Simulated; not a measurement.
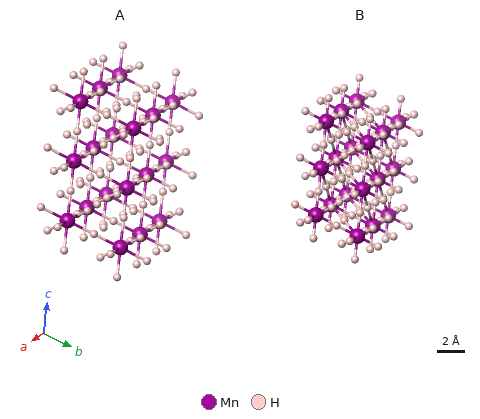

Two geometries of a crystal of MnH7 (a generated structure, set up in Im-3m) (coarse preliminary run), drawn at one scale. One is the start of a relaxation, the other its converged end. Style: ball-and-stick. Shown: the cell of the calculation, repeated 2 × 1 × 2 with one cell outlined, slightly off an axis.

Theory: DFT PBE, scalar-relativistic, plane waves, PAW. Settings: plane-wave cutoff 420 eV; k-point mesh 6 × 6 × 6; occupations gaussian; smearing width 0.1 eV; collinear spin; cell and atoms relaxed; force threshold 0.04 eV/Å; at most 70 steps.

Q: Which of the two is the end point?

A: Structure B is the relaxed one. After 6 accepted moves (7 points after the start) the energy has fallen by 4.319 eV per cell of the calculation. All forces vanish by symmetry, so only the cell relaxes. Pressure: −21.40 GPa at the start and −0.23 GPa at the end. At 1 point the geometry stayed and the basis and grid were re-selected for the new cell (energy shift of 14.9 meV per cell of the calculation at most each time). The atoms keep their places relative to the cell (all moves are under 0.005 Å). The volume changes by −51.8 %, with a = b = c 4.471 → 3.505 Å (−21.6 %). Among the contacts that change: H–Mn 2.581 → 2.024 Å, H–Mn 2.235 → 1.752 Å. New near contacts form: H–Mn (2.58 → 2.02 Å). The space group stays Im-3m (No. 229).

Run time: the PBE cell relaxation behind this (8 atoms in its input) took 26 s of wall time on one thread of Arm Neoverse V1, with a peak memory of 0.33 GiB. Command: `dft run input.yaml --threads 1 --pin off --max-ram 2048MiB --backend cpu --events-out ev --progress --plain --runs-dir out`. The host was shared with other jobs. The program was a development build.
